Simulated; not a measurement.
System: zincblende CaSe, space group F-43m, 2 atoms in the primitive cell, relaxed with r2SCAN; cubic a = 6.559 Å. Starting point: HSE06, built-in PAW set, no spin polarisation, no spin-orbit coupling, 4×4×4 k mesh, 420 eV cutoff, fixed occupations. Many-body step: G0W0 with empty bands 265, screening cutoff 140 eV and frequency treatment contour deformation.

In HSE06 the smallest gap over these k points is 4.09 eV, with direct gaps of 4.17 eV at Γ, 4.58 eV at X and 5.85 eV at (0.00, 0.25, −0.25).

What does G0W0 give?

Answer. Over the k points that were corrected, the smallest gap goes from 4.09 eV in HSE06 ((0.00, 0.25, −0.25) to Γ) to 5.06 eV in G0W0 ((0.00, 0.25, −0.25) to Γ), a change of +0.97 eV (+24 %). Counted from the valence top, the lowest empty level moves by +0.97 eV at Γ, +1.17 eV at X and +1.38 eV at (0.00, 0.25, −0.25); over the 8 points that were corrected the shifts run from +0.97 to +1.38 eV: a spread of 0.41 eV on a mean of 1.22 eV, so one scissor shift describes this level only roughly. Only two empty levels a point were corrected, so a higher one could drop under them. The quasiparticle weight (renormalisation factor) lies between 0.79 and 0.84 for the top filled and first empty levels.

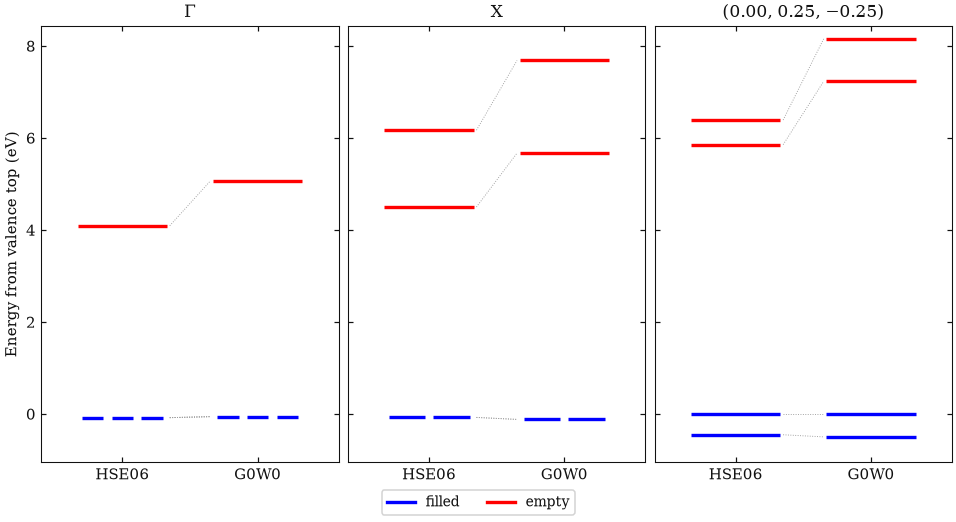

Levels at Γ, X and (0.00, 0.25, −0.25) in HSE06 and in G0W0, each set counted from its own valence top. Degenerate partners of corrected states are drawn at the same energy at named points, and can be missing at the others.

```csv
k point,HSE06 direct gap (eV),G0W0 direct gap (eV)
Γ,4.17,5.12
X,4.58,5.79
"(0.00, 0.25, −0.25)",5.85,7.23
```

Spin-orbit coupling is left out, which matters for Se. The k mesh is thin for GW. The PAW data sets were made with another functional. The usual form of CaSe is rocksalt. Bands, cutoffs and mesh are finite, so these values aren't at the basis limit.

Time and hardware: the run behind this (2 atoms in its input) took 2.5 min (wall time) on 2 threads of Arm Neoverse V2. The command was `dft run input.yaml --threads 2 --pin off --max-ram 3686MiB --backend cpu --events-out ev --progress --plain --runs-dir out`. The host was shared with other jobs. The program was a development build.
